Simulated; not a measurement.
## Band-structure calculation of InGa5P6

- system: InGa5P6 (P-4m2, 12 atoms in the cell)
- method: DFT PBE, scalar-relativistic, plane waves, PAW, no spin polarisation

The structure was made by a generator, so it may or may not be a known phase. Figures and captions count atoms from 1; the log counts them from 0 in places.

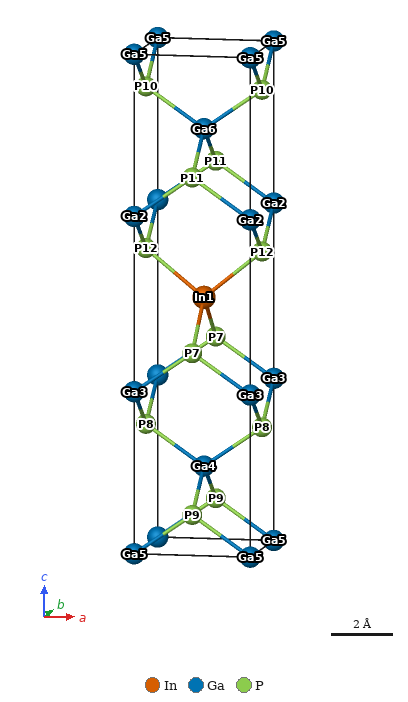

**Figure 1.** The structure as given in the input (ball-and-stick view of the cell of the calculation, seen slightly off an axis; atoms are numbered from 1 in the order of the input). An atom can appear more than once, as a periodic image. Near neighbours in the periodic cell (some may lie outside the picture): In has 4 P at 2.54 Å; Ga has 4 P at 2.39 to 2.40 Å; P has 2 Ga at 2.39 Å and 2 In at 2.54 Å; P has 4 Ga at 2.40 Å.

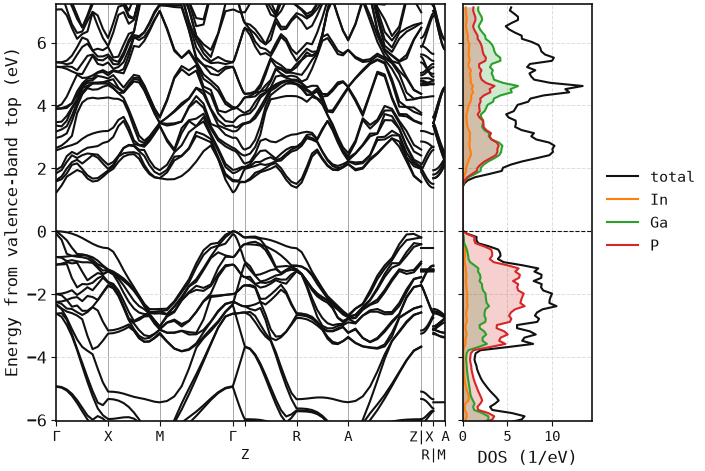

**Figure 2.** Band structure along Γ–X–M–Γ–Z–R–A–Z|X–R|M–A and density of states (projected on Löwdin-orthogonalised atomic shells), with energies from the valence-band top. There is a gap of 1.24 eV on this path, direct, at Γ.

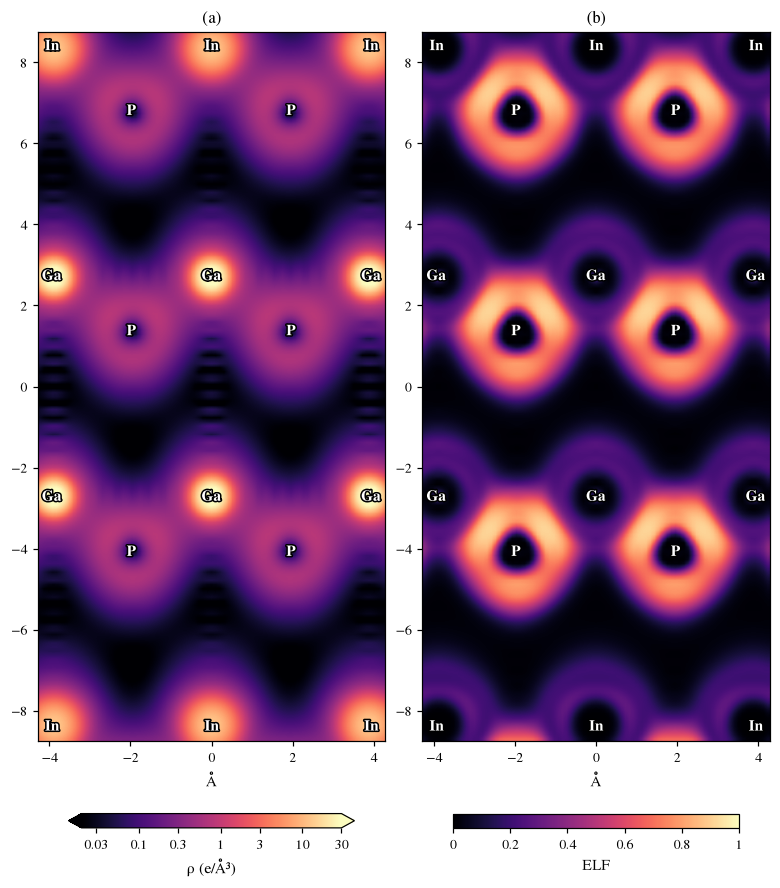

**Figure 3.** (a) valence charge density (pseudo); (b) ELF on the (100) plane of the conventional cell. Ga–P (2.40 Å): the density is about 0.52 e/Å³ at the midpoint; the ELF is about 0.75 at the midpoint. In–P (2.54 Å): ρ is about 0.46 e/Å³ halfway; the ELF is about 0.55 at the midpoint. The density dies away to nearly zero in the voids. In a PAW calculation such maps are meaningful between the atoms, not at the nuclei.

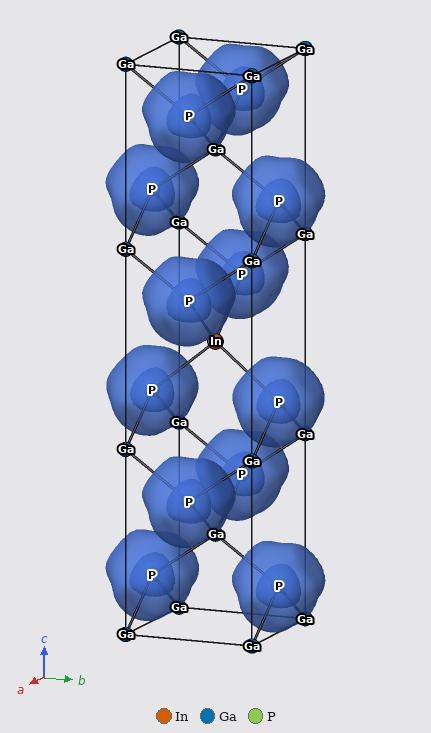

**Figure 4.** Isosurface of the electron localisation function at 0.65 (blue), seen slightly off an axis. Core shells and regions of very low density are left out. Sticks mark near contacts. The outline is the cell set on symmetry axes. Along the contacts the grid gives the following. Ga–P (2.39 Å): the ELF is about 0.75 at the midpoint. In–P (2.54 Å): the ELF is about 0.55 at the midpoint.

These pictures come from the run below.

## The input
```yaml
crystal:
  lattice:
    - [3.9406927, 0.0, 0.0]
    - [0.0, 3.9406927, 0.0]
    - [0.0, 0.0, 16.7971366]
  atoms:
    - { symbol: In, position: [0.5, 0.5, 0.5] }
    - { symbol: Ga, position: [0.0, 0.0, 0.675485] }
    - { symbol: Ga, position: [0.0, 0.0, 0.324515] }
    - { symbol: Ga, position: [0.5, 0.5, 0.162191] }
    - { symbol: Ga, position: [0.0, 0.0, 0.0] }
    - { symbol: Ga, position: [0.5, 0.5, 0.837809] }
    - { symbol: P, position: [0.5, 0.0, 0.404824] }
    - { symbol: P, position: [0.0, 0.5, 0.243294] }
    - { symbol: P, position: [0.5, 0.0, 0.081086] }
    - { symbol: P, position: [0.0, 0.5, 0.918914] }
    - { symbol: P, position: [0.5, 0.0, 0.756706] }
    - { symbol: P, position: [0.0, 0.5, 0.595176] }
basis:
  ecutwfc: 420
kpoints:
  mp_grid: { grid: [8, 8, 2] }
  band_path:
    path:
      - [[0.0, 0.0, 0.0], [0.0, 0.5, 0.0], [0.5, 0.5, 0.0], [0.0, 0.0, 0.0], [0.0, 0.0, 0.5], [0.0, 0.5, 0.5], [0.5, 0.5, 0.5], [0.0, 0.0, 0.5]]
      - [[0.0, 0.5, 0.0], [0.0, 0.5, 0.5]]
      - [[0.5, 0.5, 0.0], [0.5, 0.5, 0.5]]
    npoints: 10
hamiltonian:
  xc: pbe
scf:
  occupations: { method: gaussian, width: 0.02 }
  n_extra_bands: 30
output:
  forces: true
  stress: true
  eigenvalues: true
  populations: true
  dos: { projected: true, de: 0.02, nscf_kmesh: { grid: [12, 12, 3] } }
  bader: false
  write_density: true
  write_potential: true
  elf: true
  volumetric_format: npy
```

Launched with:
```bash
dft run input.yaml --threads 4 --pin off --max-ram 8192MiB --backend cpu --events-out ev --progress --plain --runs-dir out
```

## The program's output
```
scf.n_extra_bands = 30 over 54 filled bands (N_el = 108.0): the run solves 84 bands
Engine: dft, x86_64-unknown-linux-gnu
Pseudopotentials: kind: paw
Pseudopotential: In, paw, valence charge 13, recommended cutoff 420 eV (normal), In.paw
Pseudopotential: Ga, paw, valence charge 13, recommended cutoff 420 eV (normal), Ga.paw
Pseudopotential: P, paw, valence charge 5, recommended cutoff 420 eV (normal), P.paw
Functional definition: PBE
  parameter kappa = 0.804
  parameter beta = 0.06672455060314922
  exchange = pbe_x(kappa = kappa, mu = beta*pi^2/3)
  correlation = pbe_c(beta = beta)
Crystal: 12 atoms, lattice volume = 260.844 Å³
Basis set: ecut = 420 eV, 5129 PW (Γ), exchange–correlation on 54×54×240 points (8 copies of the dense FFT grid, shifted against one another)
Bands: 84, of which v1, the nominal top of the filled ones, is band 54 counted from 1 (53 counted from 0)
Symmetry: 8 space group operations
Space group: P-4m2 (ITA 115), of the structure as read, at distance tolerance 6.4e-5 Å
k-points: 30 of 128
Non-local potential: In, projectors of the file, l = 0: 2, l = 1: 2, l = 2: 2, l = 3: 2
Non-local potential: Ga, projectors of the file, l = 0: 2, l = 1: 2, l = 2: 3, l = 3: 1
Non-local potential: P, projectors of the file, l = 0: 2, l = 1: 2, l = 2: 2
PAW form: soft (Blöchl's): semilocal exchange-correlation on the pseudo side does not see the compensation charge
PAW one-centre angular grid: In, 590 points (default); XC on 64 Gauss nodes
PAW one-centre angular grid: Ga, 590 points (default); XC on 64 Gauss nodes
PAW one-centre angular grid: P, 110 points (default); XC on 64 Gauss nodes
Initial density: superposition of atomic densities (neutral atoms: chi_scale 0, normalization atom), corrected by the library's trained network
Initial wavefunctions: pseudopotential atomic-orbital guess
Functional: x = pbe(κ = 0.804, μ = 0.2195149727645171), c = pbe(β = 0.06672455060314922)
SCF iter   1: F=—  HF=-29051.653985 eV  |F-HF|=—  |Δ(HF+E_count)|=         —  Δρ=1.51e-3  dr2=1.56e-2  ethr=1.77e-3  ⟨swp⟩=7.2  Hψ=12207  notcnv=0  defer=196
preconditioner: auto → Resta (q_TF=auto, 2.355 Å⁻¹)  ε∞=3.2  [insulator: Δε(μ)=1.237 eV  Ē_g=16.042 eV  σ=0.020 eV  W_gap=1.00  n_scr=60 (ndim 8)  ℏωp=23.9 eV  f_vac=0.017  D(μ)=0.00/eV (n_scr^D=0)  ε∞_Penn≈3.2]
SCF iter   2: F=—  HF=-29051.641814 eV  |F-HF|=—  |Δ(HF+E_count)|=   1.22e-2  Δρ=1.01e-3  dr2=3.53e-3  ethr=1.44e-5  ⟨swp⟩=2.8  Hψ=4849  notcnv=0  defer=712
SCF iter   3: F=—  HF=-29051.641344 eV  |F-HF|=—  |Δ(HF+E_count)|=   4.69e-4  Δρ=4.39e-4  dr2=8.37e-4  ethr=3.27e-6  ⟨swp⟩=2.0  Hψ=3482  notcnv=0  defer=712
SCF iter   4: F=—  HF=-29051.641595 eV  |F-HF|=—  |Δ(HF+E_count)|=   2.51e-4  Δρ=2.08e-4  dr2=2.23e-4  ethr=7.75e-7  ⟨swp⟩=2.0  Hψ=2547  notcnv=0  defer=712
SCF iter   5: F=—  HF=-29051.641684 eV  |F-HF|=—  |Δ(HF+E_count)|=   8.94e-5  Δρ=9.47e-5  dr2=2.68e-5  ethr=2.07e-7  ⟨swp⟩=2.0  Hψ=2511  notcnv=0  defer=712
SCF iter   6: F=—  HF=-29051.641790 eV  |F-HF|=—  |Δ(HF+E_count)|=   1.06e-4  Δρ=2.50e-5  dr2=5.25e-6  ethr=2.48e-8  ⟨swp⟩=2.0  Hψ=3427  notcnv=0  defer=712
SCF iter   7: F=—  HF=-29051.641792 eV  |F-HF|=—  |Δ(HF+E_count)|=   1.69e-6  Δρ=1.43e-5  dr2=1.07e-6  ethr=4.86e-9  ⟨swp⟩=2.0  Hψ=3427  notcnv=0  defer=712
SCF iter   8: F=-29051.641792 eV  HF=-29051.641792 eV  |F-HF|=1.43e-8  |Δ(HF+E_count)|=   1.42e-7  Δρ=2.89e-6  dr2=2.57e-8  ethr=9.26e-11  ⟨swp⟩=18.1  Hψ=23230  notcnv=0
SCF 1 converged in 8 iterations: F = -29051.641792 eV  dr2 = 2.57e-8
  greatest PAW one-centre occupation: 0.994 electrons in one spin orbital (limit 2), on the Ga atom at site 2 (counted from 0), in its partial waves of l = 2
NSCF: frozen V_eff on 93 k-points
NSCF: frozen V_eff on 56 k-points
SCF converged after 8 iterations
Free energy (F): -29051.641792 eV
Harris-Foulkes:  -29051.641792 eV  (|F-HF|=1.43e-8)
Internal energy: -29051.641792 eV  (E = F + TS)
E sigma→0 (E₀):  -29051.641792 eV
Fermi energy:    7.344407 eV
--- Per-component energies (eV) ---
  E_band       = -377.774845
  E_kinetic    = 1238.949461
  E_local      = -12629.213171  (includes V_loc(G=0)·N_el)
  E_nonlocal   = 2695.719991
  E_hartree    = 5738.803663
  E_xc         = -927.316839
  E_vxc        = -750.812155  (∫ρ·V_xc dr)
  E_paw        = -17518.429613  (= ΣΔE_a)
  E_vpaw       = -2410.033472  (= ΣTr[D̂ρ^β])
  E_aug_tail   = -0.000513  (compensation charges beyond the density's cutoff)
  E_ewald      = -7650.154772
  E_smearing   = -0.000000  (= −TS)
  E_closure    = -0.000000  (closes the sum)
  Σ components = -29051.641792   (vs F -29051.641792, Δ=0.00e0)
--- Forces (eV/Å), atoms counted from 1 ---
  atom   1  In     0.00000000     0.00000000     0.00000000
  atom   2  Ga    -0.00000000     0.00000000     0.00012258
  atom   3  Ga    -0.00000000     0.00000000    -0.00012258
  atom   4  Ga     0.00000000     0.00000000     0.00062034
  atom   5  Ga    -0.00000000     0.00000000     0.00000000
  atom   6  Ga    -0.00000000     0.00000000    -0.00062034
  atom   7  P      0.00000000     0.00000000     0.00130317
  atom   8  P      0.00000000     0.00000000    -0.00089911
  atom   9  P     -0.00000000     0.00000000     0.00010925
  atom  10  P      0.00000000     0.00000000    -0.00010925
  atom  11  P     -0.00000000     0.00000000     0.00089911
  atom  12  P     -0.00000000     0.00000000    -0.00130317
  max |Σ_I F_I| component: 1.51e-26 eV/Å
--- Stress (GPa, compression-positive) ---
        0.004192       0.000000      -0.000000
        0.000000       0.004192       0.000000
       -0.000000       0.000000       0.009108
  P = ⅓ Tr σ = 0.0058 GPa (0.058 kbar)
--- Band table (eV; the first three rows and the last of 30) ---
  k-point 0: bands = ["-7.9047", "-7.8932", "-7.8728", "-7.8387", "-7.8117", "-7.8088", "-7.8088", "-7.8023", "-7.8023", "-7.7887", "-7.7887", "-7.7692", "-7.7692", "-7.7562", "-7.7544", "-7.7544", "-7.7544", "-7.7430", "-7.7308", "-7.7235", "-7.7232", "-7.7226", "-7.7112", "-7.7032", "-7.6973", "-7.5745", "-7.3962", "-7.3962", "-7.3250", "-7.3042", "-5.4390", "-5.0475", "-4.8588", "-3.8115", "-3.6865", "-2.6922", "0.2400", "1.7810", "1.7992", "4.1066", "4.1066", "4.3806", "4.4062", "4.4799", "4.4799", "4.7294", "4.7294", "5.6664", "5.6664", "5.9049", "5.9049", "6.6359", "6.7245", "6.7245", "7.9641", "8.3143", "8.3554", "8.5756", "8.6780", "9.3015", "9.3784", "9.6943", "9.9006", "10.0840", "10.1930", "10.6217", "10.6217", "10.6744", "11.9531", "11.9531", "12.0987", "12.0987", "13.7748", "14.3430", "14.5630", "14.5630", "14.6865", "14.6865", "14.9929", "15.4072", "15.5416", "16.2184", "16.3216", "16.5292"]
  k-point 1: bands = ["-7.9035", "-7.8957", "-7.8703", "-7.8405", "-7.8109", "-7.8084", "-7.8084", "-7.8031", "-7.8031", "-7.7880", "-7.7880", "-7.7696", "-7.7696", "-7.7558", "-7.7549", "-7.7543", "-7.7543", "-7.7429", "-7.7309", "-7.7234", "-7.7233", "-7.7226", "-7.7112", "-7.7032", "-7.6973", "-7.5745", "-7.3961", "-7.3961", "-7.3250", "-7.3042", "-5.3907", "-5.2258", "-4.5060", "-4.3353", "-3.0845", "-3.0227", "0.7040", "0.7496", "3.0491", "3.0625", "4.1444", "4.1444", "4.3394", "4.3394", "5.0065", "5.0065", "5.2678", "5.2678", "5.6969", "5.7617", "6.3138", "6.3138", "6.5286", "6.5286", "8.2869", "8.2956", "8.7051", "8.7317", "8.7703", "8.8773", "9.1330", "9.3233", "10.1400", "10.1637", "10.4329", "10.4913", "10.9819", "10.9819", "11.0941", "11.0941", "13.1936", "13.1936", "13.3449", "13.3449", "13.6895", "14.4117", "15.2872", "15.4628", "15.8058", "15.8977", "15.9321", "15.9321", "16.0357", "16.0357"]
  k-point 2: bands = ["-7.9006", "-7.8902", "-7.8710", "-7.8398", "-7.8195", "-7.8138", "-7.8072", "-7.8013", "-7.7998", "-7.7902", "-7.7889", "-7.7728", "-7.7708", "-7.7599", "-7.7566", "-7.7524", "-7.7515", "-7.7400", "-7.7290", "-7.7246", "-7.7240", "-7.7216", "-7.7118", "-7.7041", "-7.6991", "-7.5637", "-7.4113", "-7.3955", "-7.3207", "-7.3084", "-5.3129", "-4.9291", "-4.7406", "-3.7252", "-3.6070", "-2.6765", "0.2877", "1.5880", "1.6353", "3.5769", "3.6956", "3.7906", "4.1904", "4.2094", "4.4341", "4.5682", "4.8150", "5.5292", "5.6940", "5.7843", "5.9327", "5.9480", "6.3290", "6.6736", "8.5155", "8.7180", "8.8308", "9.0590", "9.3179", "9.4131", "9.5740", "9.9935", "10.2039", "10.4188", "10.5488", "10.6806", "10.7403", "11.1745", "11.8515", "11.9952", "12.0068", "12.2148", "13.3926", "13.5329", "14.0559", "14.1812", "14.3274", "14.7441", "15.5784", "15.6939", "15.9114", "15.9734", "16.0649", "16.1952"]
  k-point 29: bands = ["-7.9060", "-7.9060", "-7.8974", "-7.8974", "-7.8700", "-7.8700", "-7.7689", "-7.7689", "-7.7673", "-7.7673", "-7.7545", "-7.7545", "-7.7538", "-7.7532", "-7.7503", "-7.7490", "-7.7439", "-7.7436", "-7.7382", "-7.7332", "-7.7253", "-7.7194", "-7.7101", "-7.7044", "-7.7033", "-7.4958", "-7.4958", "-7.3720", "-7.3361", "-7.2739", "-2.7516", "-2.7516", "-2.7118", "-2.7118", "-2.4845", "-2.4845", "0.0955", "0.1107", "0.1369", "0.2098", "0.2422", "1.2902", "3.3459", "3.3671", "3.4992", "3.4992", "3.8318", "3.9392", "3.9511", "3.9511", "3.9892", "4.0164", "4.0164", "4.0596", "8.8641", "8.8641", "8.9485", "8.9485", "8.9745", "9.0509", "9.1080", "9.2128", "11.2689", "11.3088", "11.3088", "11.3202", "12.4917", "12.4917", "12.7919", "12.8175", "15.6229", "15.6434", "15.6689", "15.6689", "15.6810", "15.8085", "15.9422", "15.9422", "17.3439", "17.4541", "17.4978", "17.5593", "17.6018", "18.0337"]
--- Löwdin populations: 12 sites ---
  site symbol       q [e]
     0     In     12.7039
     1     Ga     12.9374
     2     Ga     12.9374
     3     Ga     12.9421
     4     Ga     12.9416
     5     Ga     12.9421
     6      P      5.1344
     7      P      5.0089
     8      P      5.0089
     9      P      5.0089
    10      P      5.0089
    11      P      5.1344
  spilling = 0.002696 (of n_electrons = 108.000000)
```

## Summary

```tsv
quantity	value
outcome	converged
space group (tolerance 0.01 Å)	P-4m2 (115)
electrons treated	108
free energy	−29051.6418 eV
Fermi energy	7.344 eV
gap on the k-point mesh	1.24 eV
gap on the band path	1.24 eV
pressure	0.01 GPa
largest force (length of the vector)	0.001 eV/Å
hardware	4 threads of AMD EPYC (Zen 3), 192 GiB of memory available, shared host
wall time	89 s (CPU time 5.8 min)
peak memory	1.7 GiB
```
